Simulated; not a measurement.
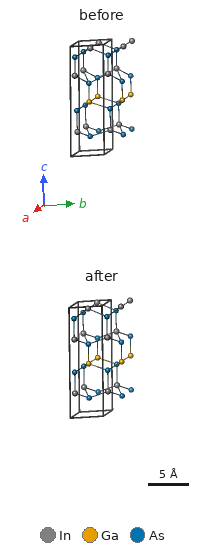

The structure of crystalline In3GaAs4 (a generated structure, set up in P1) (coarse preliminary run) before (top) and after (bottom) a relaxation, at one scale.

Style: ball-and-stick. Shown: the cell of the calculation, repeated 2 × 2 × 1 with one cell outlined, slightly off an axis.

All numbers below come from an electronic-structure code, DFT PBE, scalar-relativistic, plane waves, PAW. Settings: plane-wave cutoff 420 eV; k-point mesh 6 × 6 × 2; occupations gaussian; smearing width 0.2 eV; no spin polarisation; cell and atoms relaxed; force threshold 0.025 eV/Å; at most 60 steps.

> Describe what moved and what it gained.

After 4 accepted moves (5 points after the start) the energy has fallen by 149 meV per atom. Largest force component: 3.1 eV/Å at the start, 0.0059 eV/Å at the end. Pressure: 1.91 GPa at the start and 0.01 GPa at the end. At 1 point the geometry stayed and the basis and grid were re-selected for the new cell (energy shift of less than 0.05 meV per atom at most each time). The atom that moves furthest relative to the cell is an In atom (0.29 Å along [1 2 −1]). By element the largest moves are In 0.29 Å, As 0.20 Å, Ga 0.14 Å. Cell: a 4.199 → 4.291 Å (+2.2 %), b 4.292 → 4.291 Å (0.0 %), c 14.119 → 14.120 Å (0.0 %), α 89.8° → 90.0°, β 88.4° → 90.0°, γ 118.0° → 120.0°. Volume +0.3 %. Among the contacts that change: As–Ga 2.291 → 2.588 Å, As–In 2.445 → 2.675 Å, As–In 2.869 → 2.652 Å, As–Ga 2.784 → 2.590 Å. Bond angles that change, for instance: As–In–As 118.6° → 108.1°, In–As–In 118.6° → 108.1°, As–In–As 121.3° → 110.9°. Within 0.06 Å the space group is P1 at the start and P3m1 at the end; at a tighter tolerance it can be lower.

The PBE cell relaxation behind this (8 atoms in its input) took 5.3 min (wall time) on one thread of Intel Xeon Platinum 8375C (Ice Lake), with a peak memory of 0.81 GiB. Command: `dft run input.yaml --threads 1 --pin off --max-ram 2560MiB --backend cpu --events-out ev --progress --plain --runs-dir out`. The host was shared with other jobs. The program was a development build.
